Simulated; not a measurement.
## Density-of-states calculation of EuN (part 2 of 2)

The same run, continued: EuN (2 atoms in the cell); DFT PBE, spin-orbit coupling, plane waves, PAW; cutoff 420 eV, 12×12×12 k-mesh, Gaussian smearing of 0.05 eV. The structure was built on a prototype by a generator; it need not be a known phase.

Geometry of the input (Å; fractional positions):
```
3.0731  0.0000  0.0000
0.0000  3.0731  0.0000
0.0000  0.0000  3.0731
Eu 0.0000  0.0000  0.0000
N  0.5000  0.5000  0.5000
```

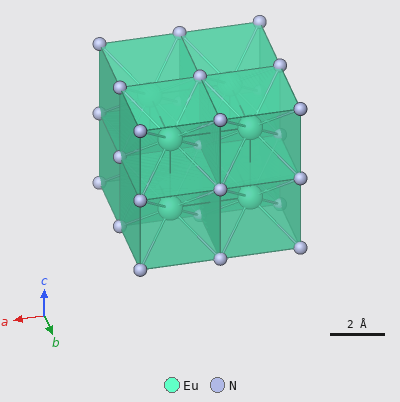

**Figure 1.** The structure as given in the input (polyhedral view of the cell of the calculation, seen at an oblique angle; polyhedra are completed across the faces of the cell). An atom can appear more than once, as a periodic image.

The program's output, continued
```
  k-point 0: bands = ["-25.8342", "-23.0250", "-6.0123", "-5.3013", "-2.4549", "-1.4281", "-0.8066", "-0.3365", "2.0091", "2.5613", "14.3192", "14.4708", "14.4994", "14.6017", "14.7063", "14.7876", "15.1087", "15.1775", "15.1909", "15.2665", "15.2870", "15.2933", "16.3022", "16.3094", "16.6049", "16.6063", "16.6131", "19.1415", "19.1934", "19.3159"]
  k-point 1: bands = ["-25.8219", "-23.0102", "-6.0219", "-5.3809", "-2.4393", "-1.5111", "-1.0405", "-0.3170", "2.2045", "2.7001", "14.3253", "14.3706", "14.4741", "14.5771", "14.7058", "14.7105", "14.8391", "15.0331", "15.1630", "15.1871", "15.2058", "15.3741", "16.3623", "16.5096", "16.5141", "16.7420", "16.8043", "19.1293", "19.1850", "19.3291"]
  k-point 2: bands = ["-25.7882", "-22.9697", "-6.0533", "-5.6043", "-2.3964", "-1.6908", "-1.5608", "-0.2632", "2.6395", "3.0506", "13.8368", "13.8695", "14.3435", "14.4915", "14.5261", "14.7219", "14.8256", "14.8571", "14.9640", "15.0321", "15.1500", "15.5767", "16.2401", "16.2595", "16.5450", "17.6340", "17.6445", "19.0919", "19.1630", "19.3682"]
  k-point 195: bands = ["-25.2983", "-22.3857", "-7.0049", "-6.3332", "-3.7833", "-2.8000", "-2.2195", "-1.7846", "3.5206", "4.3250", "11.1717", "11.1761", "11.1863", "11.3279", "11.3391", "11.3527", "14.5647", "14.7767", "14.8022", "14.8415", "14.9767", "15.1331", "15.2573", "19.1375", "19.2472", "19.3525", "19.3709", "19.7148", "19.7435", "19.7953"]
Bands: 36, of which v1, the nominal top of the filled ones, is band 22 counted from 1 (21 counted from 0)
Projection manifold: j_resolved (fully-relativistic pseudo-atomic orbitals)
Initial density: handed on by an earlier stage of this run
Starting moments: Σ|m| = 6 μB on 1 of 2 sites; this step starts from the density that it was given
iter 1 solved again at ethr=5.92e-8 eV; its pass at ethr=3.10e-3 eV (dr2=1.30e-5 eV) is discarded
SCF iter   1: F=—  HF=-9160.615375 eV  |F-HF|=—  |Δ(HF+E_count)|=         —  Δρ=1.82e-5  dr2=3.00e-8  dr2_m=2.21e-8  ethr=5.92e-8  |M|=5.96e0 ∫|m|=7.03e0 μB  |m|>n=0.0e0 m-floor=0.0e0 τ_xc=2.8e-3 mc-row=0.0e0  β_m=0.30  ⟨swp⟩=3.3  Hψ=56526  notcnv=0
preconditioner: auto → none  [metal: Δε(μ)=0.005 eV  Ē_g=11.810 eV  σ=0.050 eV  W_gap=0.06  n_scr=6 (ndim 8)  ℏωp=30.8 eV  f_vac=0.000  D(μ)=1.40/eV (n_scr^D=18)]
SCF iter   2: F=—  HF=-9160.615375 eV  |F-HF|=—  |Δ(HF+E_count)|=   3.25e-8  Δρ=2.37e-5  dr2=1.74e-7  dr2_m=1.97e-8  ethr=1.36e-10  |M|=5.96e0 ∫|m|=7.03e0 μB  |m|>n=0.0e0 m-floor=0.0e0 τ_xc=2.8e-3 mc-row=0.0e0  β_m=0.30  ⟨swp⟩=13.4  Hψ=52403  notcnv=0
SCF iter   3: F=-9160.615375 eV  HF=-9160.615375 eV  |F-HF|=7.77e-9  |Δ(HF+E_count)|=   1.32e-8  Δρ=1.46e-5  dr2=1.37e-8  dr2_m=1.42e-8  ethr=1.36e-10  |M|=5.96e0 ∫|m|=7.03e0 μB  |m|>n=0.0e0 m-floor=0.0e0 τ_xc=2.8e-3 mc-row=0.0e0  ⟨swp⟩=7.4  Hψ=40944  notcnv=0
SCF 2 converged in 3 iterations: F = -9160.615375 eV  dr2 = 1.37e-8
```

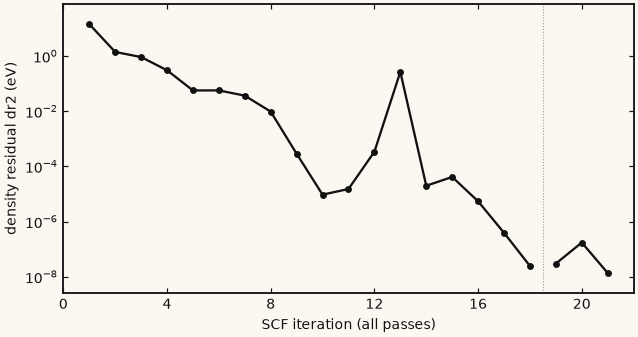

**Figure 2.** Convergence of the self-consistent field: density residual dr2 against the SCF iteration. The dotted line parts a first SCF on fewer bands from the closing SCF on all bands, which starts from the first one's density. The passes take 18 and 3 iterations.

```
SCF converged after 21 iterations (18 of them on 30 bands)
Magnetization: |M| = 5.9565 μB,  M = (-0.0000, -0.0000, +5.9565) μB
Absolute magnetization: 7.0284 μB (∫|m|, with the PAW one-centre terms)
  site 0: m = (-0.0000, -0.0000, +6.2943) μB, |m| = 6.2943 μB  (R = 1.10 Å)
  site 1: m = (-0.0000, +0.0000, -0.5301) μB, |m| = 0.5301 μB  (R = 1.10 Å)
Free energy (F): -9160.615375 eV
Harris-Foulkes:  -9160.615375 eV  (|F-HF|=7.77e-9)
Internal energy: -9160.613623 eV  (E = F + TS)
E sigma→0 (E₀):  -9160.614499 eV
Entropy (-TS):   -0.001753 eV (-0.876 meV/atom)
Fermi energy:    15.385835 eV
--- Per-component energies (eV) ---
  E_band       = 108.002842
  E_kinetic    = 492.474358
  E_local      = -1605.924396  (includes V_loc(G=0)·N_el)
  E_nonlocal   = 495.915103
  E_hartree    = 618.919278
  E_xc         = -243.988769
  E_vxc        = -287.938224  (∫ρ·V_xc dr)
  E_paw        = -6511.324104  (= ΣΔE_a)
  E_vpaw       = -224.358042  (= ΣTr[D̂ρ^β])
  E_aug_tail   = 0.000088  (compensation charges beyond the density's cutoff)
  E_ewald      = -2406.685182
  E_smearing   = -0.001753  (= −TS)
  E_closure    = 0.000000  (closes the sum)
  Σ components = -9160.615375   (vs F -9160.615375, Δ=0.00e0)
--- Forces (eV/Å), atoms counted from 1 ---
  atom   1  Eu     0.00000000     0.00000000     0.00000000
  atom   2  N      0.00000000     0.00000000     0.00000000
  max |Σ_I F_I| component: 1.82e-17 eV/Å
--- Stress (GPa, compression-positive) ---
       -0.425123       0.000000       0.000000
        0.000000      -0.425123       0.000000
        0.000000       0.000000      -0.539148
  P = ⅓ Tr σ = -0.4631 GPa (-4.631 kbar)
--- Band table (eV; the first three rows and the last of 196) ---
  k-point 0: bands = ["-25.8342", "-23.0250", "-6.0123", "-5.3013", "-2.4549", "-1.4281", "-0.8066", "-0.3365", "2.0090", "2.5613", "14.3192", "14.4708", "14.4994", "14.6017", "14.7063", "14.7876", "15.1086", "15.1775", "15.1908", "15.2664", "15.2870", "15.2933", "16.3022", "16.3094", "16.6049", "16.6063", "16.6131", "19.1415", "19.1934", "19.3159", "19.4885", "19.7663", "19.8612", "19.9886", "20.4194", "20.9852"]
  k-point 1: bands = ["-25.8219", "-23.0102", "-6.0219", "-5.3809", "-2.4393", "-1.5111", "-1.0405", "-0.3170", "2.2045", "2.7000", "14.3253", "14.3706", "14.4741", "14.5771", "14.7058", "14.7105", "14.8391", "15.0330", "15.1630", "15.1870", "15.2058", "15.3741", "16.3624", "16.5096", "16.5141", "16.7420", "16.8043", "19.1293", "19.1850", "19.3291", "19.4757", "19.7647", "19.8910", "19.9642", "20.8072", "21.3206"]
  k-point 2: bands = ["-25.7882", "-22.9697", "-6.0533", "-5.6043", "-2.3964", "-1.6908", "-1.5608", "-0.2631", "2.6394", "3.0506", "13.8368", "13.8695", "14.3435", "14.4915", "14.5261", "14.7219", "14.8256", "14.8571", "14.9640", "15.0320", "15.1500", "15.5767", "16.2401", "16.2595", "16.5450", "17.6341", "17.6445", "19.0919", "19.1630", "19.3682", "19.4390", "19.7673", "19.9026", "20.0440", "21.6966", "22.1445"]
  k-point 195: bands = ["-25.2983", "-22.3857", "-7.0049", "-6.3332", "-3.7833", "-2.8000", "-2.2195", "-1.7846", "3.5205", "4.3250", "11.1717", "11.1761", "11.1863", "11.3279", "11.3391", "11.3527", "14.5647", "14.7767", "14.8022", "14.8415", "14.9767", "15.1331", "15.2573", "19.1375", "19.2472", "19.3525", "19.3709", "19.7148", "19.7435", "19.7953", "23.7299", "23.7578", "23.8107", "23.9914", "24.0591", "24.1001"]
--- Löwdin populations: 2 sites ---
  site symbol       q [e]
     0     Eu     16.5625
     1      N      5.4030
  spilling = 0.001565 (of n_electrons = 22.000000)
--- Occupation matrices: 1 shell (Löwdin-built; ε = 2.00e-2, provisional) ---
  Eu0 f_4F: site group Oh (m-3m)
  Eu0 f_4F spinor Tr n = 6.6111  λ = 0.012 0.012 0.012 0.012 0.012 0.013 0.042 0.674 0.928 0.953 0.961 0.993 0.994 0.995  [6× z(x2-y2) 0.17 (T1u 0.50) G3/2u(0.66) | xyz 1.00 (A2u 1.00) E5/2u(1.00) | xyz 0.94 (A2u 0.94) E5/2u(0.95) | x(x2-3y2) 0.42 (T1u 0.94) E1/2u(0.61) | 2× z3 0.50 (T1u 0.98) G3/2u(0.83) | 3× z(x2-y2) 0.31 (T2u 0.94) G3/2u(0.65)]
  Tr n, λ and their labels are of the run-group-symmetrised matrices; stabiliser: 16 of 96 elements of G0×{1,Θ} (closed), max defect 3.6e-15 at τ = 4.2e-3
```

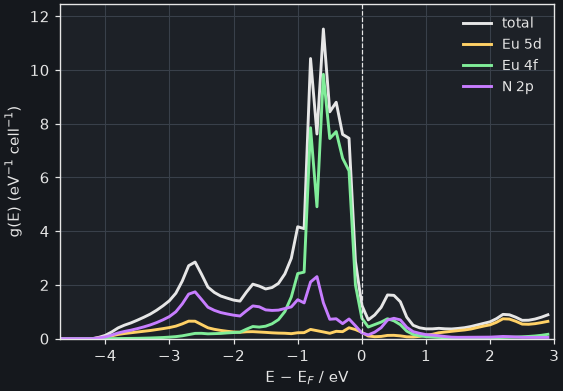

**Figure 3.** Density of states (projected on Löwdin-orthogonalised atomic shells), with energies from the Fermi level. There are states at the Fermi level: a metal at this level of theory.

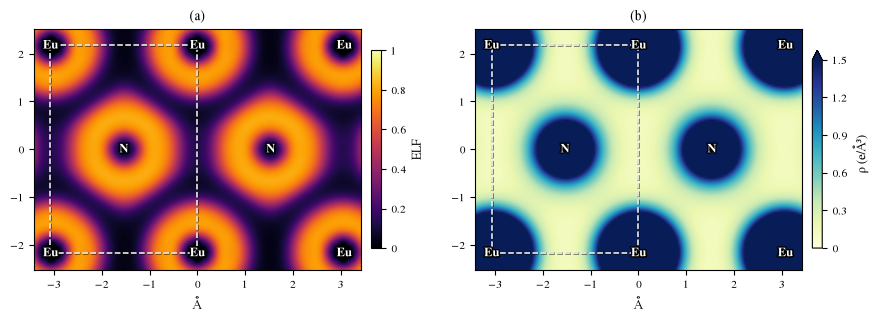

**Figure 4.** (a) electron localisation function; (b) valence electron density on the (101̄) plane of the calculation cell. Eu–N (2.66 Å): ρ at the midpoint is about 0.26 e/Å³; the ELF is about 0.15 at the midpoint (no shared pair; the contact is polar). Away from the nuclei the density in this plane falls to 0.12 e/Å³ at its lowest. The strong features right at Eu lie inside the PAW spheres (semicore, d or f shells) and say nothing about bonding. Core electrons are frozen (PAW), so the fields are smoothed inside the atomic spheres.

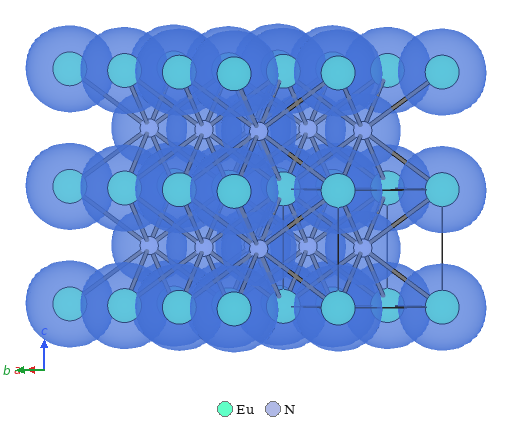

**Figure 5.** Isosurface of the valence pseudo-density at 0.4 e/Å³ (blue), seen at an oblique angle. Sticks mark near contacts. The outline is the calculation cell. At this value the density breaks into separate islands; it holds about 80 % of the electrons treated as valence (semicore included). It is pinched off along the Eu–N (2.66 Å) contacts. On the grid the lowest density along these lines, outside the cores, is 0.26 e/Å³ (Eu–N, 2.66 Å).

The PBE single point with spin-orbit coupling behind this (2 atoms in its input) needed 2 min of wall time on 2 threads of Arm Neoverse V1, with a peak memory of 0.71 GiB. Command: `dft run input.yaml --threads 2 --pin off --max-ram 2662MiB --backend cpu --events-out ev --progress --plain --runs-dir out`. The host was shared, and the program was a development build.
